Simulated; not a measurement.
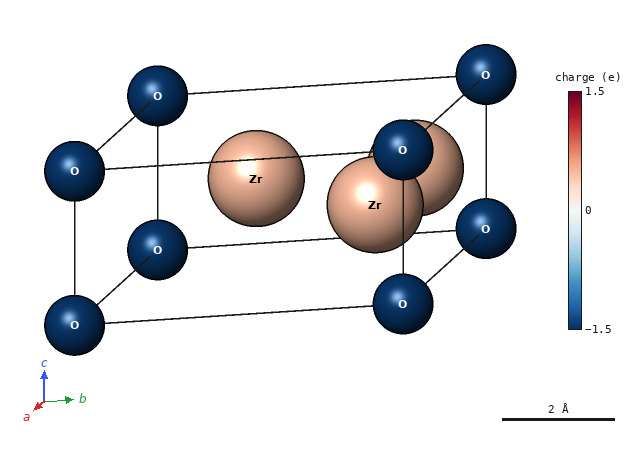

We look at a spheres-only model of the crystal slightly off an axis. Atoms at the boundary of the simulation cell (the box) are drawn once for each face, edge or corner they touch. The atoms of this Zr₃O cell are coloured by their Bader charge.

The numbers come from DFT PBE, scalar-relativistic, plane waves, PAW, using E_cut = 420 eV, a 12×12×16 k-point grid, Gaussian smearing of 0.1 eV, no spin polarisation.

What charges do the elements carry?

Most positive: Zr; most negative: O. Charges: about Zr +0.5 e; O -1.5 e.

Provenance: a random cell made by a generator, so it need not be a real form of the compound. Earlier steps of the study may have refined or changed the cell and positions. An electronic-structure calculation with the program was run on it.

Run time: the PBE single point behind this (4 atoms in its input) needed 2.4 min of wall time on one thread of Arm Neoverse V2, with a peak memory of 0.78 GiB. The host was shared, and the program was a development build.
